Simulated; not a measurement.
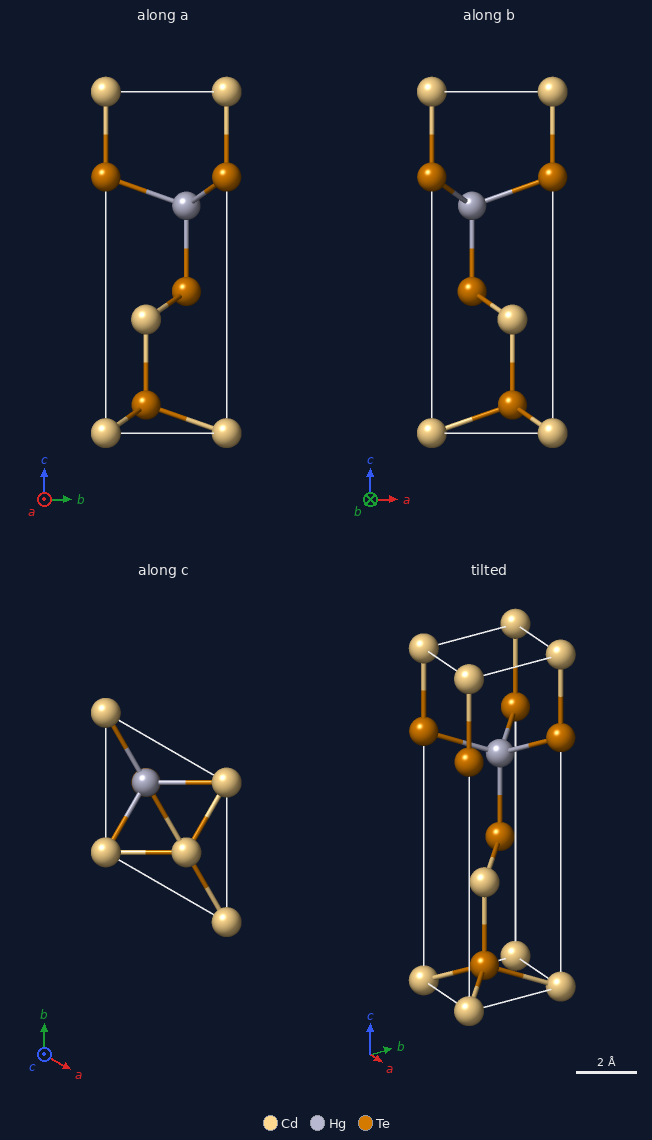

We look at a ball-and-stick model of the crystal along the a axis, along the b axis, along the c axis and slightly off an axis. One conventional unit cell is framed, with atoms on its boundary repeated.

Lattice parameters: a = 4.690 Å, b = 4.690 Å, c = 11.473 Å, α = 90.00°, β = 90.00°, γ = 120.00°.

> Write down what is shown as a table of Wyckoff sites, with free fractional coordinates to two decimals.

Space group P3m1 (No. 156).
| atom | site | x | y | z |
| --- | --- | --- | --- | --- |
| Cd | 1a | 0.00 | 0.00 | 0.00 |
| Cd | 1c | 0.6667 | 0.3333 | 0.3334 |
| Hg | 1b | 0.3333 | 0.6667 | 0.6667 |
| Te | 1a | 0.00 | 0.00 | 0.75 |
| Te | 1b | 0.3333 | 0.6667 | 0.42 |
| Te | 1c | 0.6667 | 0.3333 | 0.08 |

Provenance: a structure type filled with these elements by a generator (whether the compound takes this form wasn't checked). Earlier steps of the study may have refined or changed the cell and positions. It was run through an electronic-structure code as a DFT input.

Cost: a run of the PBE single point behind this (6 atoms in its input) took 6.1 min on one thread of Arm Neoverse V2, with a peak memory of 1.4 GiB. The host was shared, so the time is rough. The program was a development build.
